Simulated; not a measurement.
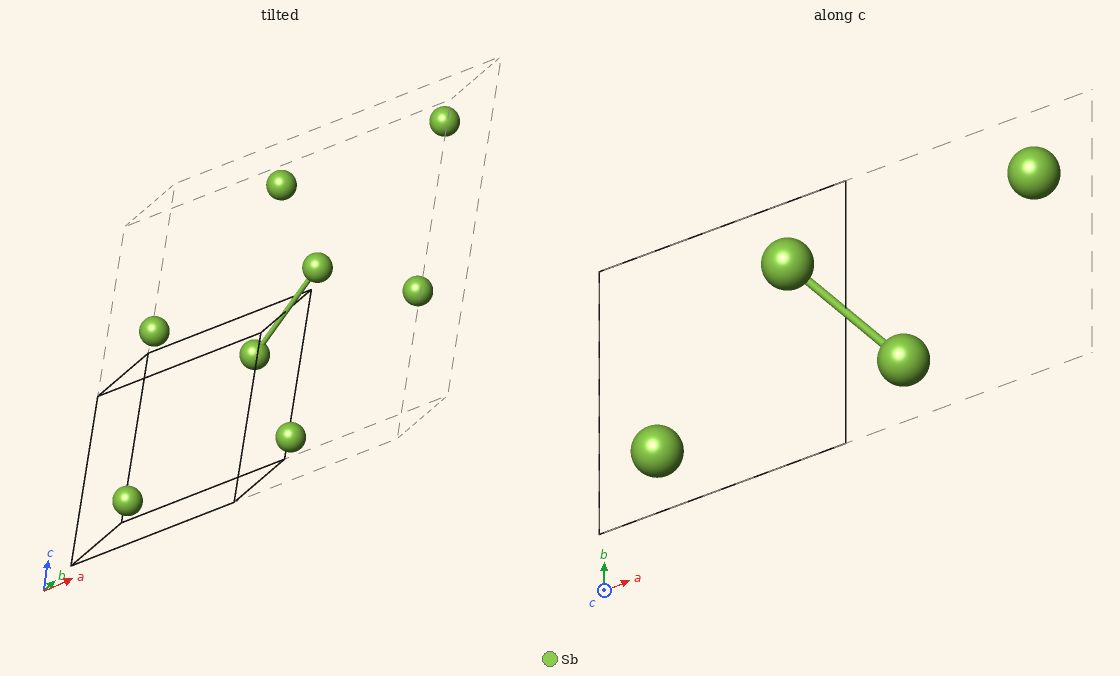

We look at a ball-and-stick model of the crystal slightly off an axis and along the c axis. The solid frame is a single simulation cell within a 2×1×2 block.

The calculation's input:
```yaml
crystal:
  lattice:
    - [2.1600021098, 1.2470777995, 3.6971197533]
    - [-2.1600021098, 1.2470777995, 3.6971197533]
    - [0.0, -2.4941555991, 3.6971197533]
  atoms:
    - { symbol: Sb, position: [0.2355428626, 0.2355428626, 0.2355428626] }
    - { symbol: Sb, position: [0.7644571374, 0.7644571374, 0.7644571374] }
basis:
  ecutwfc: 420
  ecutrho_ratio: 4
kpoints:
  mp_grid: { grid: [12, 12, 12] }
  band_path:
    path:
      - [[0.0, 0.0, 0.0], [0.5, 0.5, 0.5], [0.75748103, 0.24251897, 0.5]]
      - [[0.5, -0.24251897, 0.24251897], [0.5, 0.0, 0.0], [0.0, 0.0, 0.0], [0.37125949, -0.37125949, 0.0]]
      - [[0.62874051, 0.0, 0.37125949], [0.5, 0.0, 0.5], [0.0, 0.0, 0.0]]
    npoints: 14
hamiltonian:
  xc: pbesol
scf:
  occupations: { method: gaussian, width: 0.05 }
output:
  forces: true
  stress: true
  eigenvalues: true
  populations: true
  dos: { projected: true, de: 0.02, nscf_kmesh: { grid: [18, 18, 18] } }
  bader: true
```

The calculation used DFT PBEsol, scalar-relativistic, plane waves, PAW, with plane-wave cutoff 420 eV, k-grid 12×12×12, Gaussian smearing of 0.05 eV, no spin polarisation.

What is the band gap, if any?

No gap: in this calculation bands cross the Fermi level.

What pressure does the calculation give for this cell?

The computed pressure is 0.0 GPa, close to zero.

The initial geometry was a structure type known for this element. Earlier steps of the study may have refined or changed the cell and positions. It went into a calculation with the program.

The PBEsol single point behind this (2 atoms in its input) took 19 s on 4 threads (processor not recorded). The program was a development build.
